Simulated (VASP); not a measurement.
**MgC2: density, localisation and related maps**

```
CELL_PARAMETERS angstrom
4.30518 0.00000 0.00000
0.00000 4.30518 0.00000
0.00000 0.00000 4.30518
ATOMIC_POSITIONS crystal
Mg 0.00000 0.00000 0.00000
Mg 0.50000 0.50000 0.50000
C 0.25000 0.25000 0.25000
C 0.75000 0.75000 0.25000
C 0.75000 0.25000 0.75000
C 0.25000 0.75000 0.75000
```

Space group Pn-3m; a generated structure, not necessarily the stable one; computed pressure about 34 GPa in this cell.

Method: VASP 6.6.1, Kohn-Sham DFT of a periodic cell, PBE, VASP PAW PBE potentials, recommended.

Core electrons are frozen (PAW), and the valence fields are smoothed inside the atomic spheres.

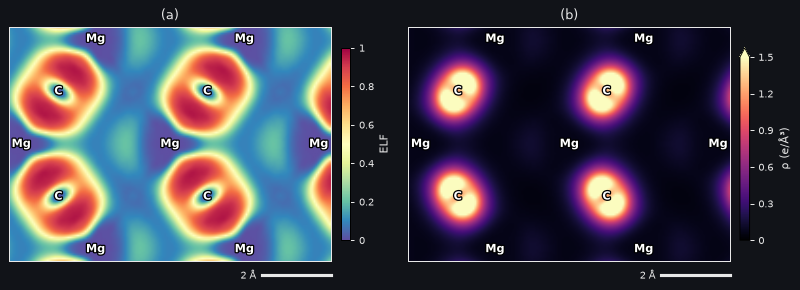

Figure 1. (a) ELF; (b) valence charge density (pseudo) on the (101̄) plane of the conventional cell.

Describe what can be read from this map.

- The plane passes through Mg and C nuclei.
- Mg–C (1.86 Å): ρ is about 0.54 e/Å³ halfway; the ELF peaks at about 0.95 in the valence shell of C, 0.8 Å from its nucleus, and is about 0.95 at the midpoint.
- Between the atoms the lowest density in this plane is 0.04 e/Å³.

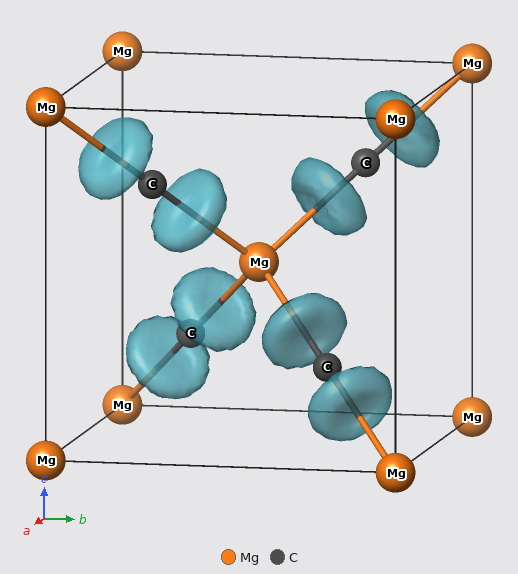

Figure 2. Isosurface of the ELF at 0.9 (cyan), seen slightly off an axis. Only the valence region is drawn (cores and ρ < 0.01 e/Å³ removed). Sticks mark near contacts.

What do the ELF domains correspond to?

The surface consists of eight lobes of the valence shell of C pointing towards Mg, counted in one cell of 6 atoms. Regions shared between cells count once.

Time and hardware: the PBE single point behind this (6 atoms in its input) took 12 s of wall time on one MPI rank of Intel Xeon Platinum 8259CL (Skylake/Cascade Lake). The command was `mpirun -np 1 vasp_std > vasp.out`. The host was shared with other jobs.
